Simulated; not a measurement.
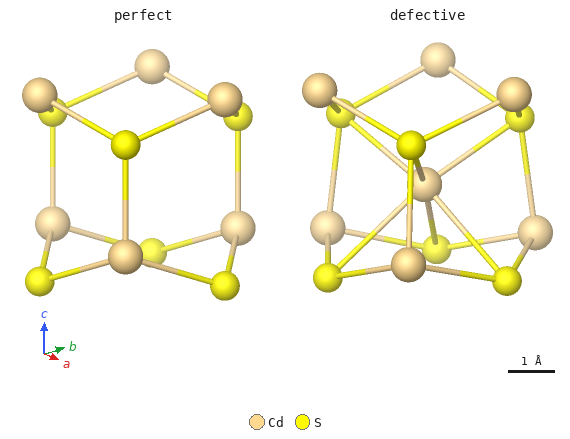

Left: perfect CdS. Right: the same region with one point defect, after relaxing the atoms in a supercell of 96 sites. Style: ball-and-stick. Shown: the atoms within 3.8 Å of one point, slightly off an axis.

Computed with DFT, PBEsol, PAW, plane waves. Settings: plane-wave cutoff 420 eV; k-point mesh 1 × 1 × 1; mesh shifted by (0.25, 0.25, 0.25); no spin polarisation. Fermi-Dirac smearing of 0.01 eV. A uniform background neutralises the charged cell. The axes drawn are those of the host's conventional cell.

### What kind of defect was made?

An extra cadmium atom is put between the host's atoms (an interstitial).

The charge state of the cell is +2.

### What does the relaxation do around it?

The Cd atom starts at a place that has, in the undisturbed host, about 6 S at 2.69 to 3.18 Å, 6 Cd at 2.69 to 3.17 Å around it and ends with 6 S at 2.65 to 3.01 Å, 3 Cd at 2.95 to 2.96 Å. Of the host's atoms, a cadmium atom moves furthest from its site, by 0.33 Å. The Cd atom itself moves about 0.12 Å from where it was put, the exact value depending on how a shift of the host is counted.

Limits of the set-up: the cell is charged, on a uniform background, and energies carry no finite-size correction.

Run time: the run behind this (97 atoms in its input, 3 SCF iterations) took 9.4 s of wall time on one NVIDIA GB200 GPU, with 8 threads of Arm Neoverse V2. The command was `dft run in.yaml --threads 8 --pin off --max-ram 118750MiB --runs-dir r --events-out ev --progress --plain --backend cuda --devices 0, --max-vram 170GiB`. The machine was shared, so the time is rough. The program was a development build.
